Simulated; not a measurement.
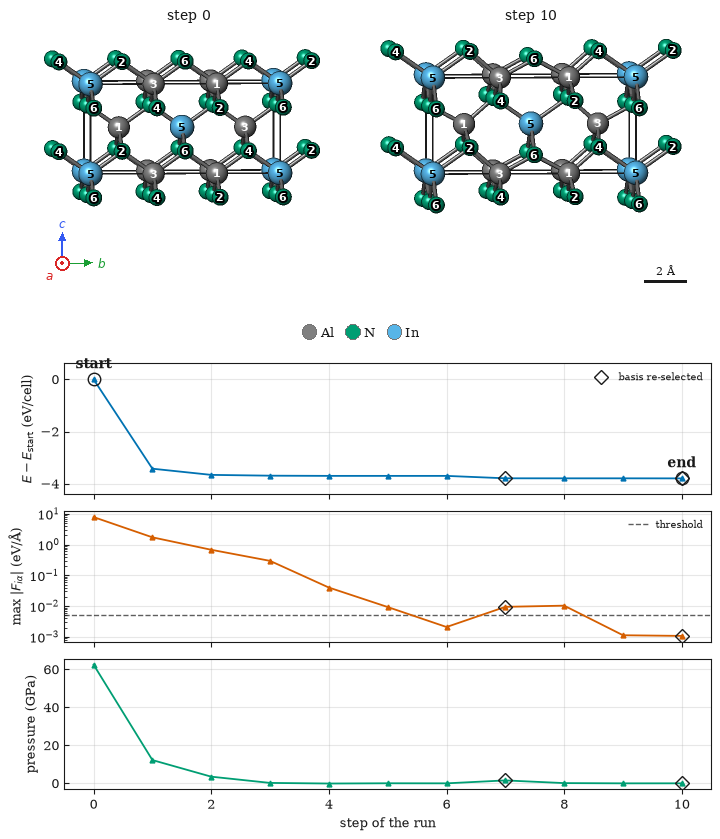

First and last geometry of a relaxation of a crystal of Al2InN3 (a generated structure, set up in Imm2), with the history of the run. The picture is a ball-and-stick view of the conventional cell (2 times the calculation's cell), seen from a free direction. Lengths and directions refer to the drawn axes.

Computed with DFT, PBE, plane waves, PAW.

Input file:
```yaml
crystal:
  lattice:
    - [-1.5239092186, 4.5717276559, 2.1551330848]
    - [1.5239092186, -4.5717276559, 2.1551330848]
    - [1.5239092186, 4.5717276559, -2.1551330848]
  atoms:
    - { symbol: Al, position: [0.6666666667, 1.0, 0.6666666667] }
    - { symbol: "N", position: [0.4166666667, 0.25, 0.1666666667] }
    - { symbol: Al, position: [0.3333333333, 0.0, 0.3333333333] }
    - { symbol: "N", position: [0.0833333333, 0.25, 0.8333333333] }
    - { symbol: In, position: [0.0, 0.0, 0.0] }
    - { symbol: "N", position: [0.75, 0.25, 0.5] }
kpoints:
  mp_grid: { grid: [10, 10, 10] }
hamiltonian:
  xc: pbe
scf:
  occupations: { method: fermi_dirac, width: 0.02 }
relax:
  f_tol: 0.005
  cell: {}
```

Command:
```bash
dft run input.yaml --threads 2 --pin off --max-ram 29491MiB --backend cpu --events-out ev --progress --plain --runs-dir out
```

What do the curves and the structures tell?

Answer. It converged. Over 8 accepted moves (10 points after the start) the energy falls by 3.794 eV per cell of the calculation. Largest force component: 7.8 eV/Å at the start, 0.0011 eV/Å at the end. Pressure: 62.51 GPa at the start and 0.01 GPa at the end. At 2 points the geometry stayed and the basis and grid were re-selected for the new cell (energy shift of 92.2 meV per cell of the calculation at most each time). The atom that moves furthest relative to the cell is N6 (0.25 Å along −c). By element the largest moves are N 0.25 Å, Al 0.04 Å, In 0.01 Å. The drawn cell changes as follows: a 3.048 → 3.240 Å (+6.3 %), b 9.143 → 9.795 Å (+7.1 %), c 4.310 → 4.615 Å (+7.1 %); the volume changes by +21.9 %. Among the contacts that change: N2–In5 1.866 → 2.190 Å, In5–N6 1.866 → 2.152 Å, Al1–N2 1.866 → 1.932 Å, Al1–N4 1.866 → 1.909 Å. Bond angles that change, for instance: Al1–N6–Al3 109.5° → 123.5°, N6–In5–N6 109.5° → 97.6°, In5–N6–In5 109.5° → 97.6°. The space group stays Imm2 (No. 44). The run took 86 s on 2 threads of AMD EPYC 7R13 Processor (Zen 3) (shared host), peak memory 0.69 GiB.
